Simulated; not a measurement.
System: HF.

```
H F
1.0
     2.34947    0.00000    0.00000
    -1.17474    2.03470    0.00000
     0.00000    0.00000    7.25992
H F
2 2
Direct
  0.33333 0.66667 0.75000
  0.66667 0.33333 0.25000
  0.33333 0.66667 0.25000
  0.66667 0.33333 0.75000
```

Space group P6₃/mmc; started from the wurtzite_186 prototype, which need not be the ambient phase.

Theory: DFT PBE, scalar-relativistic, plane waves, PAW.

> What will maps of the valence pseudo-density and electron localisation function show?

F–H (1.36 Å): ρ is about 1.5 e/Å³ halfway; the ELF peaks at about 0.80 between the atoms.

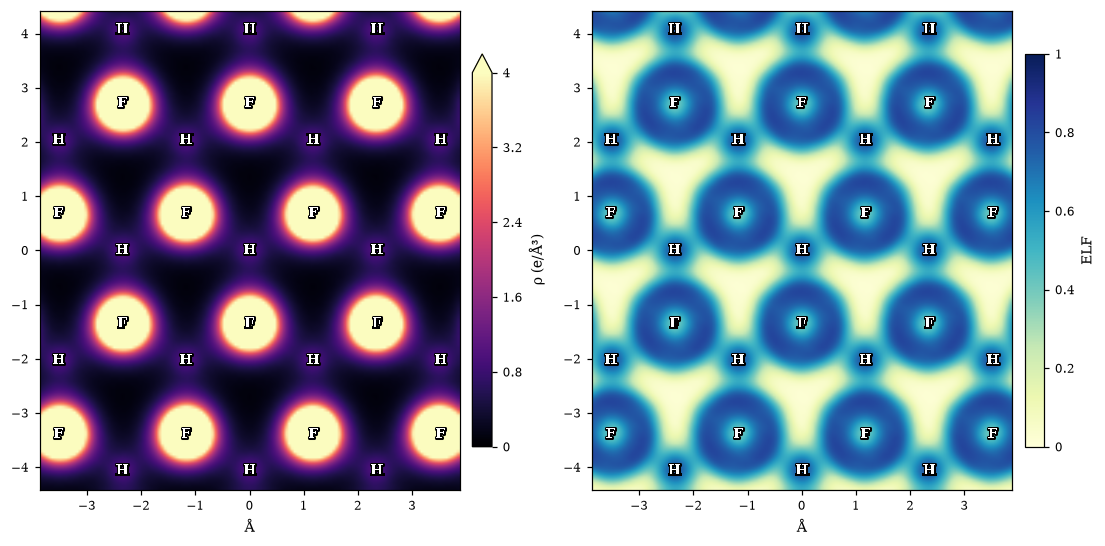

Computed valence pseudo-density and electron localisation function on the (001) plane of the conventional cell, in this order. 

In a PAW calculation such maps are meaningful between the atoms, not at the nuclei.

Timing: the PBE cell relaxation behind this (4 atoms in its input) took 3.3 s of wall time on one thread of Arm Neoverse V1, with a peak memory of 0.29 GiB. The host was shared with other jobs. The program was a development build.
